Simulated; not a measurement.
**Li$_{3}$S$_{2}$: geometry relaxation**

Li$_{3}$S$_{2}$ (5 atoms in the cell), computed with DFT PBE, scalar-relativistic, plane waves, PAW, no spin polarisation.

The structure was built on a prototype by a generator; it need not be a known phase. It belongs to a series of runs on one base structure; here: anti-A-type sesquioxide type (P-3m1, No. 164). Figures and captions count atoms from 1; the log counts them from 0 in places.

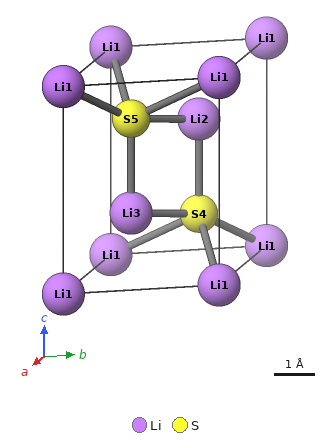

**Figure 1.** The starting structure (ball-and-stick view of the cell of the calculation, seen slightly off an axis; atoms are numbered from 1 in the order of the input).

**Key numbers**

- outcome: converged
- space group (tolerance 0.01 Å): P-3m1 (164)
- electrons treated: 21
- free energy: −2423.1707 eV
- Fermi energy: 2.730 eV
- gap on the k-point mesh: none (metallic)
- pressure: 0.00 GPa
- final volume: 79.43 Å³
- largest force (length of the vector) at the end: 0.003 eV/Å
- final cell: a = 4.084 Å, b = 4.084 Å, c = 5.500 Å, α = 90.00°, β = 90.00°, γ = 120.00°
- hardware: 1 thread of Intel Xeon (Granite Rapids), 192 GiB of memory available, shared host
- wall time: 14 s
- peak memory: 0.49 GiB

**Remarks**

The cell holds an odd number of electrons but the run has no spin polarisation.

**Input**
```yaml
crystal:
  lattice:
    - [4.0842493912, 0.0, 0.0]
    - [-2.0421246956, 3.5370637282, 0.0]
    - [0.0, 0.0, 5.4955931905]
  atoms:
    - { symbol: Li, position: [0.0, 0.0, 0.0] }
    - { symbol: Li, position: [0.3333333333, 0.6666666667, 0.6876212991] }
    - { symbol: Li, position: [0.6666666667, 0.3333333333, 0.3123787009] }
    - { symbol: S, position: [0.3333333333, 0.6666666667, 0.2321756866] }
    - { symbol: S, position: [0.6666666667, 0.3333333333, 0.7678243134] }
basis:
  ecutwfc: 420
kpoints:
  mp_grid: { grid: [12, 12, 8] }
hamiltonian:
  xc: pbe
scf:
  occupations: { method: gaussian, width: 0.1 }
output:
  forces: true
  stress: true
  eigenvalues: true
relax:
  adjacent_minimum: "off"
  f_tol: 0.01
  max_steps: 80
  cell: { stress_tol: 0.05 }
```

Run as:
```bash
dft run input.yaml --threads 1 --pin off --max-ram 2560MiB --backend cpu --events-out ev --progress --plain --runs-dir out
```

**What the program printed**
```
Engine: dft, x86_64-unknown-linux-gnu
Pseudopotentials: kind: paw
Pseudopotential: Li, paw, valence charge 3, recommended cutoff 420 eV (normal), Li.paw
Pseudopotential: S, paw, valence charge 6, recommended cutoff 420 eV (normal), S.paw
Functional definition: PBE
  parameter kappa = 0.804
  parameter beta = 0.06672455060314922
  exchange = pbe_x(kappa = kappa, mu = beta*pi^2/3)
  correlation = pbe_c(beta = beta)
Crystal: 5 atoms, lattice volume = 79.391 Å³
Basis set: ecut = 420 eV, 1567 PW (Γ), exchange–correlation on 60×60×80 points (8 copies of the dense FFT grid, shifted against one another)
Bands: 16, of which v1, the nominal top of the filled ones, is band 11 counted from 1 (10 counted from 0)
Symmetry: 12 space group operations
Space group: P-3m1 (ITA 164), of the structure as read, at distance tolerance 4.3e-5 Å
k-points: 131 of 1152
Non-local potential: Li, projectors of the file, l = 0: 3, l = 1: 2, l = 2: 1
Non-local potential: S, projectors of the file, l = 0: 2, l = 1: 2, l = 2: 2
PAW form: soft (Blöchl's): semilocal exchange-correlation on the pseudo side does not see the compensation charge
PAW one-centre angular grid: Li, 110 points (default); XC on 64 Gauss nodes
PAW one-centre angular grid: S, 110 points (default); XC on 64 Gauss nodes
Initial density: superposition of atomic densities (neutral atoms: chi_scale 0, normalization atom), corrected by the library's trained network
Initial wavefunctions: pseudopotential atomic-orbital guess
Functional: x = pbe(κ = 0.804, μ = 0.2195149727645171), c = pbe(β = 0.06672455060314922)
SCF iter   1: F=—  HF=-2423.173235 eV  |F-HF|=—  |Δ(HF+E_count)|=         —  Δρ=2.00e-3  dr2=6.12e-3  ethr=1.77e-3  ⟨swp⟩=5.3  Hψ=10850  notcnv=0
preconditioner: auto → Kerker (q_TF=auto, 2.186 Å⁻¹)  [metal: Δε(μ)=0.005 eV  Ē_g=10.305 eV  σ=0.100 eV  W_gap=0.03  n_scr=20 (ndim 8)  ℏωp=16.1 eV  f_vac=0.006  D(μ)=3.38/eV (n_scr^D=22)]
SCF iter   2: F=—  HF=-2423.171331 eV  |F-HF|=—  |Δ(HF+E_count)|=   1.90e-3  Δρ=1.21e-3  dr2=2.87e-3  ethr=2.91e-5  ⟨swp⟩=1.7  Hψ=3637  notcnv=0
SCF iter   3: F=—  HF=-2423.170695 eV  |F-HF|=—  |Δ(HF+E_count)|=   6.36e-4  Δρ=5.18e-4  dr2=2.77e-4  ethr=1.37e-5  ⟨swp⟩=2.0  Hψ=2742  notcnv=0
SCF iter   4: F=—  HF=-2423.170666 eV  |F-HF|=—  |Δ(HF+E_count)|=   2.82e-5  Δρ=2.55e-4  dr2=9.49e-5  ethr=1.32e-6  ⟨swp⟩=2.0  Hψ=2757  notcnv=0
SCF iter   5: F=—  HF=-2423.170668 eV  |F-HF|=—  |Δ(HF+E_count)|=   1.94e-6  Δρ=7.65e-5  dr2=7.72e-6  ethr=4.52e-7  ⟨swp⟩=2.0  Hψ=2693  notcnv=0
SCF iter   6: F=—  HF=-2423.170670 eV  |F-HF|=—  |Δ(HF+E_count)|=   2.08e-6  Δρ=1.91e-5  dr2=5.73e-7  ethr=3.68e-8  ⟨swp⟩=2.0  Hψ=2696  notcnv=0
SCF iter   7: F=-2423.170671 eV  HF=-2423.170671 eV  |F-HF|=1.13e-8  |Δ(HF+E_count)|=   7.60e-7  Δρ=6.36e-6  dr2=3.93e-8  ethr=4.76e-10  ⟨swp⟩=7.5  Hψ=10068  notcnv=0
SCF 1 converged in 7 iterations: F = -2423.170671 eV  dr2 = 3.93e-8
  greatest PAW one-centre occupation: 1.000 electrons in one spin orbital (limit 2), on the Li atom at site 2 (counted from 0), in its partial waves of l = 0
relax step   1: F+E_penalty+E_count = -2423.17067121 eV  Δ(F+E_penalty+E_count) = +0.000e0 eV  max|allowed force component| = 4.379e-3 eV/Å  Δτ_max = 0.0000 Å  P = +0.016 GPa  Ω = 79.391 Å³  (7 SCF iters, dr2 threshold 1.00e-7 eV, accepted)
Crystal: 5 atoms, lattice volume = 79.435 Å³
Initial density: handed on by an earlier stage of this run
Initial wavefunctions: those handed on with the density
iter 1 solved again at ethr=6.66e-9 eV; its pass at ethr=3.10e-3 eV (dr2=1.40e-6 eV) is discarded
SCF iter   1: F=—  HF=-2423.170708 eV  |F-HF|=—  |Δ(HF+E_count)|=         —  Δρ=4.73e-5  dr2=2.48e-6  ethr=6.66e-9  ⟨swp⟩=2.9  Hψ=13122  notcnv=0
preconditioner: auto → Kerker (q_TF=auto, 2.186 Å⁻¹)  [metal: Δε(μ)=0.005 eV  Ē_g=10.321 eV  σ=0.100 eV  W_gap=0.03  n_scr=20 (ndim 8)  ℏωp=16.1 eV  f_vac=0.004  D(μ)=3.45/eV (n_scr^D=22)]
SCF iter   2: F=—  HF=-2423.170693 eV  |F-HF|=—  |Δ(HF+E_count)|=   1.56e-5  Δρ=2.70e-5  dr2=9.93e-7  ethr=6.66e-9  ⟨swp⟩=2.0  Hψ=3316  notcnv=0
SCF iter   3: F=—  HF=-2423.170692 eV  |F-HF|=—  |Δ(HF+E_count)|=   1.87e-7  Δρ=6.30e-6  dr2=3.62e-8  ethr=4.73e-9  ⟨swp⟩=2.5  Hψ=2946  notcnv=0
SCF iter   4: F=-2423.170692 eV  HF=-2423.170692 eV  |F-HF|=3.30e-9  |Δ(HF+E_count)|=   1.25e-8  Δρ=2.08e-6  dr2=5.81e-9  ethr=6.82e-11  ⟨swp⟩=4.0  Hψ=6361  notcnv=0
SCF 2 converged in 4 iterations: F = -2423.170692 eV  dr2 = 5.81e-9
relax step   2: F+E_penalty+E_count = -2423.17069239 eV  Δ(F+E_penalty+E_count) = -2.118e-5 eV  max|allowed force component| = 2.891e-3 eV/Å  Δτ_max = 0.0003 Å  P = -0.000 GPa  Ω = 79.435 Å³  energy of the carried Pulay correction = -4.714e-7 eV  (4 SCF iters, dr2 threshold 1.43e-8 eV, accepted)
Initial wavefunctions: pseudopotential atomic-orbital guess (no wavefunctions were taken with the density)
iter 1 solved again at ethr=6.12e-7 eV; its pass at ethr=3.10e-3 eV (dr2=1.29e-4 eV) is discarded
SCF iter   1: F=—  HF=-2423.170708 eV  |F-HF|=—  |Δ(HF+E_count)|=         —  Δρ=3.92e-6  dr2=9.08e-9  ethr=6.12e-7  ⟨swp⟩=3.7  Hψ=16658  notcnv=0
eigensolver tolerance schedule: the retry pair's looser diagonalisation over-reported the residual by 14152.84 of it (diagonalisation noise at an unbounded share of the residual, at the tolerance the schedule requests for it); recorded, not acted on — ethr = c·dr2/N_el stays at c = 1.0e-1
SCF iter   2: F=—  HF=-2423.170693 eV  |F-HF|=—  |Δ(HF+E_count)|=   1.52e-5  Δρ=2.37e-6  dr2=5.82e-9  ethr=4.32e-11  ⟨swp⟩=3.5  Hψ=4529  notcnv=0
SCF iter   3: F=—  HF=-2423.170693 eV  |F-HF|=—  |Δ(HF+E_count)|=   1.51e-9  Δρ=1.76e-6  dr2=3.70e-9  ethr=2.77e-11  ⟨swp⟩=1.0  Hψ=2096  notcnv=0
SCF iter   4: F=—  HF=-2423.170693 eV  |F-HF|=—  |Δ(HF+E_count)|=   2.23e-9  Δρ=9.01e-7  dr2=4.35e-10  ethr=1.76e-11  ⟨swp⟩=2.0  Hψ=3355  notcnv=0
SCF iter   5: F=—  HF=-2423.170693 eV  |F-HF|=—  |Δ(HF+E_count)|=  3.53e-10  Δρ=5.23e-7  dr2=1.64e-10  ethr=2.07e-12  ⟨swp⟩=2.5  Hψ=3407  notcnv=0
SCF iter   6: F=-2423.170693 eV  HF=-2423.170693 eV  |F-HF|=3.59e-11  |Δ(HF+E_count)|=  1.60e-10  Δρ=2.62e-7  dr2=4.63e-11  ethr=1.00e-12  ⟨swp⟩=2.8  Hψ=7042  notcnv=0
SCF 3 converged in 6 iterations: F = -2423.170693 eV  dr2 = 4.63e-11
relax step   3: F+E_penalty+E_count = -2423.17069306 eV  Δ(F+E_penalty+E_count) = -6.778e-7 eV  max|allowed force component| = 2.900e-3 eV/Å  Δτ_max = 0.0000 Å  P = -0.000 GPa  Ω = 79.435 Å³  stress off target by 2.94e-2 GPa  SCF on the basis re-selected at this cell (its energy is not comparable with the rows above)  (6 SCF iters)
```

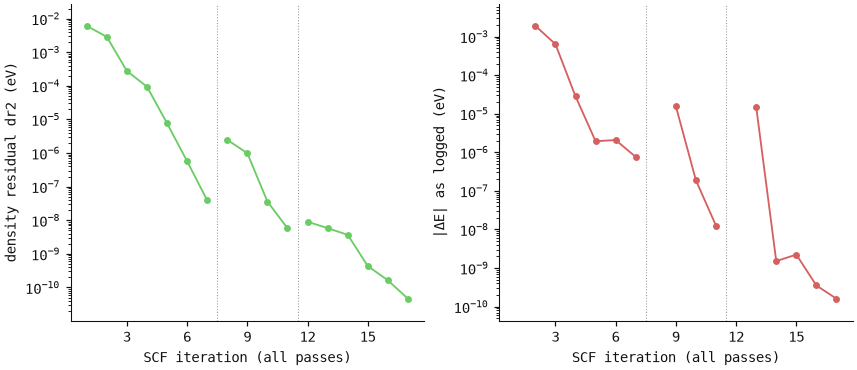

**Figure 2.** Convergence of the self-consistent field: density residual dr2 and size of the energy change against the SCF iteration. The dotted lines part the SCF passes of the relaxation: geometry steps, rejected trials and re-solves on a re-selected basis. The passes take 7, 4 and 6 iterations.

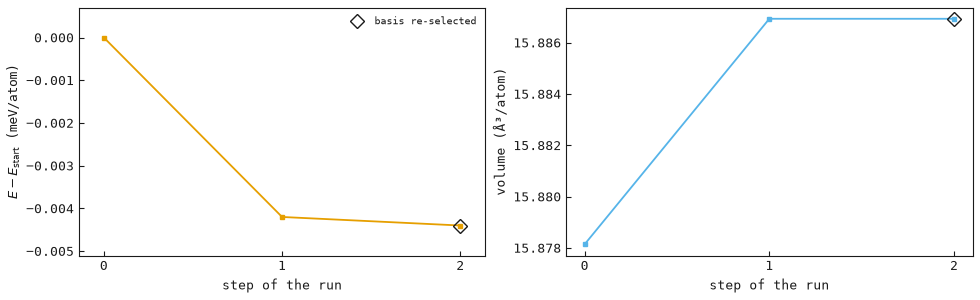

**Figure 3.** Progress of the relaxation, step by step (the first geometry is step 0 here and step 1 in the log). The atoms keep their places relative to the cell (all moves are under 0.005 Å). The energy falls by next to nothing (0.0 meV per atom) in 1 geometry step. The largest force component goes from 0.0044 to 0.0029 eV/Å. Pressure: 0.02 GPa at the start and 0.00 GPa at the end. A last SCF at the same geometry on a re-selected plane-wave basis shifts the energy by next to nothing (0.0 meV per atom).

```
basis re-selected at this cell: Δ(F+E_penalty+E_count) = -6.778e-7 eV, ΔP = +0.000 GPa vs the last step (what re-selecting the basis moved, of the pressure what is left beyond the Pulay correction that the steps carried, after the strain that the cell walked since its last selection, with what the two solves' SCF thresholds leave and, on support functions, any second-order correction that the steps lacked; it is no measure of the basis error at this ecutwfc). This SCF's stress stands 2.94e-2 GPa from its target on what of the cell is left free (relax.cell.stress_tol is 5.00e-2 GPa) and its largest allowed force component is 2.90e-3 eV/Å (relax.f_tol is 1.00e-2 eV/Å): within both
SCF converged after 6 iterations
Free energy (F): -2423.170693 eV
Harris-Foulkes:  -2423.170693 eV  (|F-HF|=3.59e-11)
Internal energy: -2423.153448 eV  (E = F + TS)
E sigma→0 (E₀):  -2423.162071 eV
Entropy (-TS):   -0.017245 eV (-3.449 meV/atom)
Fermi energy:    2.729806 eV
--- Per-component energies (eV) ---
  E_band       = -268.737138
  E_kinetic    = 280.046149
  E_local      = -590.186074  (includes V_loc(G=0)·N_el)
  E_nonlocal   = -42.532436
  E_hartree    = 174.783898
  E_xc         = -227.309356
  E_vxc        = -217.476671  (∫ρ·V_xc dr)
  E_paw        = -1263.753653  (= ΣΔE_a)
  E_vpaw       = -48.156015  (= ΣTr[D̂ρ^β])
  E_aug_tail   = 0.000071  (compensation charges beyond the density's cutoff)
  E_ewald      = -754.202047
  E_smearing   = -0.017245  (= −TS)
  E_closure    = 0.000000  (closes the sum)
  Σ components = -2423.170693   (vs F -2423.170693, Δ=0.00e0)
--- Forces (eV/Å), atoms counted from 1 ---
  atom   1  Li     0.00000000    -0.00000000     0.00000000
  atom   2  Li    -0.00000000    -0.00000000     0.00177579
  atom   3  Li    -0.00000000     0.00000000    -0.00177579
  atom   4  S      0.00000000     0.00000000    -0.00289973
  atom   5  S     -0.00000000    -0.00000000     0.00289973
  max |Σ_I F_I| component: 4.63e-17 eV/Å
--- Stress (GPa, compression-positive) ---
       -0.014961      -0.000000       0.000000
       -0.000000      -0.014961       0.000000
        0.000000       0.000000       0.029376
  P = ⅓ Tr σ = -0.0002 GPa (-0.002 kbar)
--- Band table (eV; the first three rows and the last of 131) ---
  k-point 0: bands = ["-41.9735", "-41.3653", "-41.3571", "-8.8934", "-7.7190", "-0.4605", "1.7534", "1.7534", "2.6035", "2.6035", "3.4060", "7.7635", "7.9645", "8.9229", "8.9229", "10.9546"]
  k-point 1: bands = ["-41.9735", "-41.3653", "-41.3572", "-8.8632", "-7.7718", "-0.3234", "1.7847", "1.7847", "2.5726", "2.5726", "3.2225", "7.8549", "8.0288", "8.8411", "8.8411", "10.7961"]
  k-point 2: bands = ["-41.9735", "-41.3653", "-41.3572", "-8.7770", "-7.9111", "0.0643", "1.8741", "1.8741", "2.4834", "2.4834", "2.7386", "7.8462", "8.4480", "8.6879", "8.6879", "10.4150"]
  k-point 130: bands = ["-41.9728", "-41.3607", "-41.3607", "-8.0843", "-8.0843", "0.0331", "0.0331", "0.4316", "0.5460", "2.9654", "2.9654", "9.1324", "9.1324", "9.9420", "10.8800", "11.6398"]
--- Relaxed structure (2 steps of the walk, 2 accepted, 1 SCFs on fresh bases) ---
  F+E_penalty+E_count = -2423.17069306 eV   max|allowed force component| = 2.900e-3 eV/Å   (the final SCF, on the basis selected at the relaxed cell)
  cell:  # Å, volume = 79.4347 Å³
    - [4.0838103739429235, 1.1713215705447787e-32, 3.4614937154053596e-19]
    - [-2.0419051869714617, 3.536683528073, -1.7307468577026967e-19]
    - [4.657639499744475e-19, 0.0, 5.499817088202453]
  atoms:
    - { symbol: Li, position: [-1.1824649303022438e-34, -5.081996686793423e-35, -1.972857405747789e-21] }
    - { symbol: Li, position: [0.3333333333333333, 0.6666666666666666, 0.6876690186827308] }
    - { symbol: Li, position: [0.6666666666666666, 0.3333333333333333, 0.3123309813172692] }
    - { symbol: S, position: [0.3333333333333333, 0.6666666666666666, 0.2322319183997824] }
    - { symbol: S, position: [0.6666666666666666, 0.3333333333333333, 0.7677680816002176] }
```

**Trajectory as extended XYZ (Å, eV, eV/Å), 3 frames, from step=1 to step=3**
```
5
Lattice="4.0842 0.0000 0.0000 -2.0421 3.5371 0.0000 0.0000 0.0000 5.4956" Properties=species:S:1:pos:R:3:forces:R:3 step=1 energy=-2423.17067 pressure_GPa=0.02
Li    0.0000    0.0000    0.0000    0.0000   0.0000   0.0000
Li    0.0000    2.3580    3.7789    0.0000   0.0000   0.0044
Li    2.0421    1.1790    1.7167    0.0000   0.0000  -0.0044
S     0.0000    2.3580    1.2759    0.0000   0.0000  -0.0021
S     2.0421    1.1790    4.2196    0.0000   0.0000   0.0021
5
Lattice="4.0838 0.0000 0.0000 -2.0419 3.5367 0.0000 0.0000 0.0000 5.4998" Properties=species:S:1:pos:R:3:forces:R:3 step=2 energy=-2423.17069 pressure_GPa=-0.00
Li    0.0000    0.0000    0.0000    0.0000   0.0000   0.0000
Li    0.0000    2.3578    3.7821    0.0000   0.0000   0.0018
Li    2.0419    1.1789    1.7178    0.0000   0.0000  -0.0018
S     0.0000    2.3578    1.2772    0.0000   0.0000  -0.0029
S     2.0419    1.1789    4.2226    0.0000   0.0000   0.0029
5
Lattice="4.0838 0.0000 0.0000 -2.0419 3.5367 0.0000 0.0000 0.0000 5.4998" Properties=species:S:1:pos:R:3:forces:R:3 step=3 energy=-2423.17069 pressure_GPa=-0.00
Li    0.0000    0.0000    0.0000    0.0000   0.0000   0.0000
Li    0.0000    2.3578    3.7821    0.0000   0.0000   0.0018
Li    2.0419    1.1789    1.7178    0.0000   0.0000  -0.0018
S     0.0000    2.3578    1.2772    0.0000   0.0000  -0.0029
S     2.0419    1.1789    4.2226    0.0000   0.0000   0.0029
```

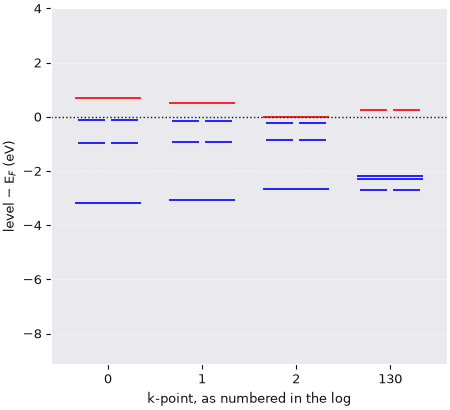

**Figure 4.** Kohn–Sham levels near the Fermi level (dotted) at the few k-points that the log prints; levels within 0.02 eV of each other stand side by side. The system is metallic on the full mesh.
